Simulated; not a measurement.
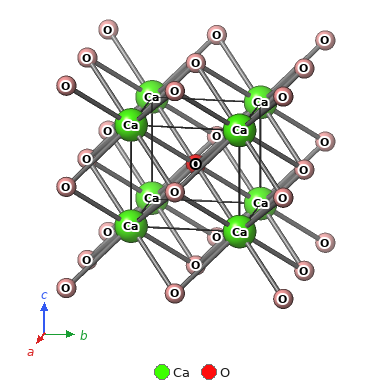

This ball-and-stick model is shown slightly off an axis. The box is the conventional unit cell; atoms on or close to its faces, edges and corners are drawn wherever they repeat. Bonded atoms from the next cells complete the picture, in fainter colours.

CaO, space group P4/mmm (No. 123), a = 2.903 Å, b = 2.903 Å, c = 2.752 Å, α = 90.00°, β = 90.00°, γ = 90.00°. Origin of the cell: a structure type filled with these elements by a generator (whether the compound takes this form wasn't checked). The cell was then strained or its atoms displaced on purpose. It was run through an electronic-structure code as a DFT input.

This one geometry was computed with an electronic-structure code (DFT, plane waves, PAW) at three levels of theory: PBE, r2SCAN and HSE06. It was relaxed with r2SCAN and then strained.

Question: Which level gives the highest pressure at this volume, and what does that say about its equilibrium volume?

Answer: Highest: PBE (11.0 GPa), which points to the largest equilibrium volume. Lowest, with the smallest volume: r2SCAN (7.3 GPa) and HSE06 (7.7 GPa). Levels within 0.5 GPa of each other can't be told apart.

Question: How does the band gap change with the level of theory?

Answer: PBE: a gap of 2.38 eV, indirect; r2SCAN: a gap of 2.88 eV, indirect; HSE06: a gap of 4.10 eV, indirect.

Question: Collect the results in a table.

Answer:
| level | cutoff (eV) | k-mesh of the run's cell | gap (eV) | pressure (GPa) |
| --- | --- | --- | --- | --- |
| PBE | 420 | 8×8×8 | 2.38 | 11.0 |
| r2SCAN | 500 | 8×8×8 | 2.88 | 7.3 |
| HSE06 | 420 | 6×6×6 | 4.10 | 7.7 |

Gaps are taken on the k-mesh, the band path or extra points of each run.

Wall time of the runs with 2 atoms in the input: PBE single point, 0.53 s; r2SCAN single point, 1.9 s; HSE06 single point, 8.4 s. They ran on 4 threads (processor not recorded). Launch command: `dft run input.yaml --threads 4 --pin off --max-ram 3686MiB --backend cpu --events-out ev --progress --plain --runs-dir out`. This isn't a like-for-like benchmark. The program was a development build.
